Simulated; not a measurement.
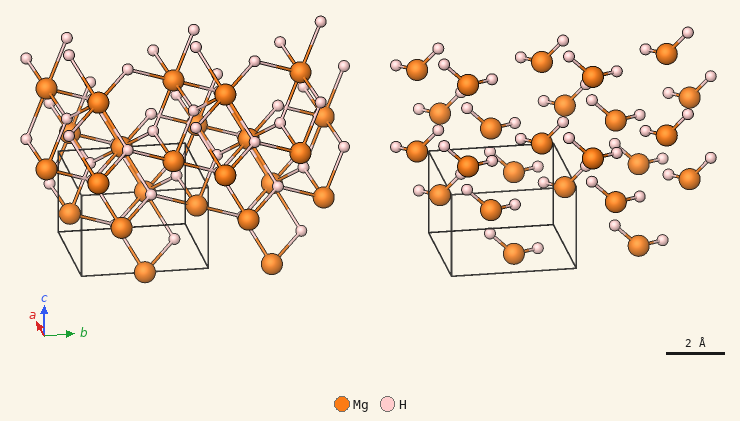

Two geometries of solid MgH2 (a generated structure, set up in P4_2) (coarse preliminary run), drawn at one scale. One is the start of a relaxation, the other its converged end. A ball-and-stick model of the cell of the calculation, repeated 2 × 2 × 2 with one cell outlined, seen from a free direction.

Method: DFT PBE, scalar-relativistic, plane waves, PAW. Settings: plane-wave cutoff 420 eV; k-point mesh 4 × 4 × 6; occupations gaussian; smearing width 0.1 eV; no spin polarisation; cell and atoms relaxed; force threshold 0.04 eV/Å; at most 70 steps.

### Which one is relaxed?

The left one is the relaxed one. The energy falls by 1854 meV per atom in 7 accepted moves (9 points after the start). The largest force component goes from 10 to 0.0012 eV/Å. The pressure goes from 48.78 to 0.05 GPa. The line search rejected the trial step at point 7 of the run, counted from 0. At 1 point the geometry stayed and the basis and grid were re-selected for the new cell (energy shift of 0.2 meV per atom at most each time). The largest moves relative to the cell, 0.69 Å, are those of Mg atoms. Largest moves by element: Mg 0.69 Å, H 0.39 Å. Cell: a = b 4.437 → 4.513 Å (+1.7 %), c 3.045 → 3.015 Å (−1.0 %). Volume +2.4 %. Near-neighbour distances that change, for instance: H–Mg 2.793 → 1.957 Å, H–Mg 1.217 → 1.957 Å, H–Mg 2.284 → 1.943 Å. New near contacts form, among them: H–Mg (2.79 → 1.96 Å). Bond angles that change, for instance: H–Mg–H 133.0° → 79.3°. The space group (tolerance 0.01 Å) goes from P4_2 (No. 77) to P4_2/mnm (No. 136).

The PBE cell relaxation behind this (6 atoms in its input) needed 21 s of wall time on one thread of Intel Xeon at 2.7 GHz, with a peak memory of 0.35 GiB. Command: `dft run input.yaml --threads 1 --pin off --max-ram 2560MiB --backend cpu --events-out ev --progress --plain --runs-dir out`. The host was shared, so the time is rough. The program was a development build.
